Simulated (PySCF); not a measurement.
## Charges calculation of FeO (part 2 of 2)

FeO (Pm-3m, 2 atoms in the cell); Kohn-Sham DFT of a periodic cell in Gaussian orbitals, PBE, DZVP-MOLOPT-SR/GTH-PBE, spin-polarised (PySCF 2.14.0); 2×2×2 k-mesh, fermi-dirac of 0.05 eV, collinear spins. The structure was built on a prototype by a generator; it need not be a known phase. It belongs to a series of runs on one base structure; here: spin order = fm.

Geometry of the input (Å; fractional positions):
```
2.6125  0.0000  0.0000
0.0000  2.6125  0.0000
0.0000  0.0000  2.6125
Fe 0.0000  0.0000  0.0000
O  0.5000  0.5000  0.5000
```

Log, continued:
```
******** PBC SCF flags ********
N kpts (BZ) = 8
N kpts (IBZ) = 4
Exchange divergence treatment (exxdiv) = ewald
    madelung (= occupied orbital energy shift) = 0.2873589705121098
    Total energy shift due to Ewald probe charge = -1/2 * Nelec*madelung = -3.16094867563
DF object = <pyscf.pbc.df.fft.FFTDF object>
number of electrons per unit cell  alpha = 104 beta = 72
XC functionals = pbe
small_rho_cutoff = 0
Uniform grid, mesh = [41 41 41]
Set gradient conv threshold to 0.000316228
nelec by numeric integration = [13.  9.]
    Total E(T) = -139.545153139814  Free energy = -139.546345933762  E0 = -139.545749536788
init E= -139.545153139814
    sigma = 0.00183747  Optimized mu = 0.595145432415  entropy = 0.0285827672634
nelec by numeric integration = [12.997852  9.002148]
    Total E(T) = -139.549111607392  Free energy = -139.549164127369  E0 = -139.549137867381
cycle= 1 E= -139.549111607392  delta_E= -0.00396  |g|= 0.0795  |ddm|= 0.96
    sigma = 0.00183747  Optimized mu = 0.595411929929  entropy = 0.0398311170839
nelec by numeric integration = [12.996804  9.003196]
    Total E(T) = -139.549281655746  Free energy = -139.549354844229  E0 = -139.549318249988
cycle= 2 E= -139.549281655746  delta_E= -0.00017  |g|= 0.0333  |ddm|= 0.0234
    sigma = 0.00183747  Optimized mu = 0.59573958417  entropy = 0.044827181627
nelec by numeric integration = [12.996313  9.003687]
    Total E(T) = -139.549304996554  Free energy = -139.549387365155  E0 = -139.549346180854
cycle= 3 E= -139.549304996554  delta_E= -2.33e-05  |g|= 0.0172  |ddm|= 0.00946
    sigma = 0.00183747  Optimized mu = 0.596015886479  entropy = 0.0466040815027
nelec by numeric integration = [12.996134  9.003866]
    Total E(T) = -139.549309640277  Free energy = -139.549395273879  E0 = -139.549352457078
cycle= 4 E= -139.549309640277  delta_E= -4.64e-06  |g|= 0.011  |ddm|= 0.00443
    sigma = 0.00183747  Optimized mu = 0.596225572792  entropy = 0.0470880311899
nelec by numeric integration = [12.996084  9.003916]
    Total E(T) = -139.549311685539  Free energy = -139.549398208384  E0 = -139.549354946962
cycle= 5 E= -139.549311685539  delta_E= -2.05e-06  |g|= 0.00783  |ddm|= 0.00257
    sigma = 0.00183747  Optimized mu = 0.596379027476  entropy = 0.0470941935918
nelec by numeric integration = [12.996083  9.003917]
    Total E(T) = -139.549313077563  Free energy = -139.549399611731  E0 = -139.549356344647
cycle= 6 E= -139.549313077563  delta_E= -1.39e-06  |g|= 0.00587  |ddm|= 0.00172
    sigma = 0.00183747  Optimized mu = 0.596490312318  entropy = 0.0469321888868
nelec by numeric integration = [12.996098  9.003902]
    Total E(T) = -139.54931413961  Free energy = -139.5494003761  E0 = -139.549357257855
cycle= 7 E= -139.54931413961  delta_E= -1.06e-06  |g|= 0.00455  |ddm|= 0.00124
    sigma = 0.00183747  Optimized mu = 0.596571314091  entropy = 0.0467179240727
nelec by numeric integration = [12.996119  9.003881]
    Total E(T) = -139.549314988363  Free energy = -139.549400831147  E0 = -139.549357909755
cycle= 8 E= -139.549314988363  delta_E= -8.49e-07  |g|= 0.00362  |ddm|= 0.00094
    sigma = 0.00183747  Optimized mu = 0.596630883781  entropy = 0.0464956814436
nelec by numeric integration = [12.99614  9.00386]
    Total E(T) = -139.549315688094  Free energy = -139.549401122514  E0 = -139.549358405304
cycle= 9 E= -139.549315688094  delta_E= -7e-07  |g|= 0.00295  |ddm|= 0.000743
    sigma = 0.00183747  Optimized mu = 0.596675302057  entropy = 0.0462827720782
nelec by numeric integration = [12.996161  9.003839]
    Total E(T) = -139.549316277049  Free energy = -139.549401320254  E0 = -139.549358798651
cycle= 10 E= -139.549316277049  delta_E= -5.89e-07  |g|= 0.00245  |ddm|= 0.000607
    sigma = 0.00183747  Optimized mu = 0.596708943073  entropy = 0.0460858430266
nelec by numeric integration = [12.99618  9.00382]
    Total E(T) = -139.549316778956  Free energy = -139.54940146031  E0 = -139.549359119633
cycle= 11 E= -139.549316778956  delta_E= -5.02e-07  |g|= 0.00206  |ddm|= 0.000508
    sigma = 0.00183747  Optimized mu = 0.596881675353  entropy = 0.0449102244771
nelec by numeric integration = [12.996294  9.003706]
    Total E(T) = -139.5493193267  Free energy = -139.54940184789  E0 = -139.549360587295
cycle= 12 E= -139.5493193267  delta_E= -2.55e-06  |g|= 0.000584  |ddm|= 0.00289
    sigma = 0.00183747  Optimized mu = 0.596803380585  entropy = 0.0445049725193
nelec by numeric integration = [12.996334  9.003666]
    Total E(T) = -139.549320073306  Free energy = -139.549401849858  E0 = -139.549360961582
cycle= 13 E= -139.549320073306  delta_E= -7.47e-07  |g|= 0.000715  |ddm|= 0.00122
    sigma = 0.00183747  Optimized mu = 0.596853463702  entropy = 0.0445991227683
nelec by numeric integration = [12.996325  9.003675]
    Total E(T) = -139.549319927924  Free energy = -139.549401877474  E0 = -139.549360902699
cycle= 14 E= -139.549319927924  delta_E= 1.45e-07  |g|= 5.46e-05  |ddm|= 0.000595
    sigma = 0.00183747  Optimized mu = 0.596852548932  entropy = 0.0445179519481
nelec by numeric integration = [12.996333  9.003667]
    Total E(T) = -139.549320076764  Free energy = -139.549401877166  E0 = -139.549360976965
cycle= 15 E= -139.549320076764  delta_E= -1.49e-07  |g|= 0.000129  |ddm|= 0.000102
    sigma = 0.00183747  Optimized mu = 0.596851683781  entropy = 0.0445582641955
nelec by numeric integration = [12.996329  9.003671]
    Total E(T) = -139.54932000326  Free energy = -139.549401877734  E0 = -139.549360940497
cycle= 16 E= -139.54932000326  delta_E= 7.35e-08  |g|= 1.16e-05  |ddm|= 6.5e-05
    sigma = 0.00183747  Optimized mu = 0.596851976269  entropy = 0.0445426014942
```

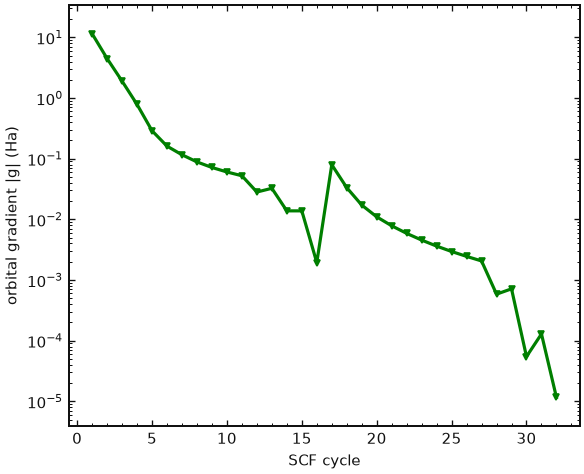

Figure 1. Convergence of the self-consistent field: orbital gradient |g| against the SCF cycle. All cycles printed in the log are drawn one after another.

```
nelec by numeric integration = [12.99633  9.00367]
    Total E(T) = -139.549320031995  Free energy = -139.549401877689  E0 = -139.549360954842
Extra cycle  E= -139.549320031995  delta_E= -2.87e-08  |g|= 3.8e-05  |ddm|= 2.27e-05
converged SCF energy = -139.549320031995
levels (eV)
k  0.0000  0.0000  0.0000 u  -76.008 -39.615 -39.615 -39.615 -4.135 11.096 11.096 13.118 13.118 13.118 13.544 13.544 13.544 16.859 33.019 33.019 36.763 36.763 36.763
k  0.0000  0.0000  0.0000 d  -71.364 -35.070 -35.070 -35.070 -3.484 13.739 13.739 14.317 14.317 14.317 17.661 17.661 17.661 17.845 34.390 34.390 38.315 38.315 38.315
k  0.5000  0.0000  0.0000 u  -75.994 -39.765 -39.602 -39.602 -2.755 7.186 11.124 11.124 11.460 13.204 14.225 15.973 15.973 22.238 24.588 34.936 34.936 39.094 46.617
k  0.5000  0.0000  0.0000 d  -71.348 -35.257 -35.054 -35.054 -2.048 7.951 13.418 13.418 14.274 17.395 17.787 18.903 18.903 23.057 25.921 36.359 36.359 40.551 47.373
k  0.5000  0.5000  0.0000 u  -75.980 -39.747 -39.747 -39.590 -2.124 9.865 9.865 11.633 12.472 12.473 12.473 14.153 14.524 21.859 27.456 27.456 34.187 42.523 43.022
k  0.5000  0.5000  0.0000 d  -71.331 -35.233 -35.233 -35.039 -1.361 10.478 10.478 14.187 15.320 16.472 16.743 16.743 17.699 23.651 28.483 28.483 35.796 44.586 44.808
k  0.5000  0.5000  0.5000 u  -75.966 -39.730 -39.730 -39.730 -1.027 8.373 8.373 8.373 14.196 14.196 15.848 15.848 15.848 22.779 22.779 22.779 32.120 38.695 38.695
k  0.5000  0.5000  0.5000 d  -71.315 -35.212 -35.212 -35.212 -0.254 9.929 9.929 9.929 17.753 17.753 19.299 19.299 19.299 23.620 23.620 23.620 33.879 40.161 40.161
Mulliken charges [ 0.73741 -0.73741]
Mulliken moments [3.59415 0.39851]
 ** Mulliken pop alpha/beta on meta-lowdin orthogonal AOs **
 ** Mulliken pop       alpha | beta **
pop of  0 Fe 3s        0.99628 | 0.99577
pop of  0 Fe 4s        0.19705 | 0.21718
pop of  0 Fe 5s        0.00026 | 0.00014
pop of  0 Fe 3px       0.99999 | 0.99984
pop of  0 Fe 3py       0.99999 | 0.99984
pop of  0 Fe 3pz       0.99999 | 0.99984
pop of  0 Fe 4px       0.00935 | 0.00943
pop of  0 Fe 4py       0.00935 | 0.00943
pop of  0 Fe 4pz       0.00935 | 0.00943
pop of  0 Fe 3dxy      0.99562 | 0.15064
pop of  0 Fe 3dyz      0.99562 | 0.15064
pop of  0 Fe 3dz^2     0.98765 | 0.50026
pop of  0 Fe 3dxz      0.99562 | 0.15064
pop of  0 Fe 3dx2-y2    0.98765 | 0.50026
pop of  0 Fe 4dxy      0.00615 | 0.00118
pop of  0 Fe 4dyz      0.00615 | 0.00118
pop of  0 Fe 4dz^2     0.00075 | 0.00092
pop of  0 Fe 4dxz      0.00615 | 0.00118
pop of  0 Fe 4dx2-y2    0.00075 | 0.00092
pop of  0 Fe 4f-3      0.00087 | 0.00095
pop of  0 Fe 4f-2      0.00100 | 0.00111
pop of  0 Fe 4f-1      0.00128 | 0.00139
pop of  0 Fe 4f+0      0.00024 | 0.00029
pop of  0 Fe 4f+1      0.00128 | 0.00139
pop of  0 Fe 4f+2      0.00191 | 0.00204
pop of  0 Fe 4f+3      0.00087 | 0.00095
pop of  1 O 2s        0.94525 | 0.90612
pop of  1 O 3s        0.00193 | 0.00128
pop of  1 O 2px       0.93977 | 0.78990
pop of  1 O 2py       0.93977 | 0.78990
pop of  1 O 2pz       0.93977 | 0.78990
pop of  1 O 3px       0.00613 | 0.00629
pop of  1 O 3py       0.00613 | 0.00629
pop of  1 O 3pz       0.00613 | 0.00629
pop of  1 O 3dxy      0.00003 | 0.00009
pop of  1 O 3dyz      0.00003 | 0.00009
pop of  1 O 3dz^2     0.00009 | 0.00030
pop of  1 O 3dxz      0.00003 | 0.00009
pop of  1 O 3dx2-y2    0.00009 | 0.00030
In total            12.99633 | 9.00367
 ** Mulliken atomic charges   ( Nelec_alpha | Nelec_beta ) **
charge of  0Fe =      1.08198  (     9.21118      5.70684 )
charge of  1O =     -1.08198  (     3.78515      3.29683 )
```

Key numbers:

- outcome: converged
- space group (tolerance 0.01 Å): Pm-3m (221)
- electrons treated: 22
- free energy: −3797.3327 eV
- total energy: −3797.3304 eV
- Fermi energy of the self-consistent step: 16.241 eV
- gap on the k-point mesh: none (metallic)
- net moment of the cell: 3.99 μB
- wall time: 4 min (CPU time 14 min)
- peak memory: 0.52 GiB

Points of doubt noted for this run: coarse mesh. The k-point mesh is coarse for a cell of this size, so the results may not be converged.

Hardware: 4 threads of AMD EPYC (Zen 3). The host was shared with other jobs.
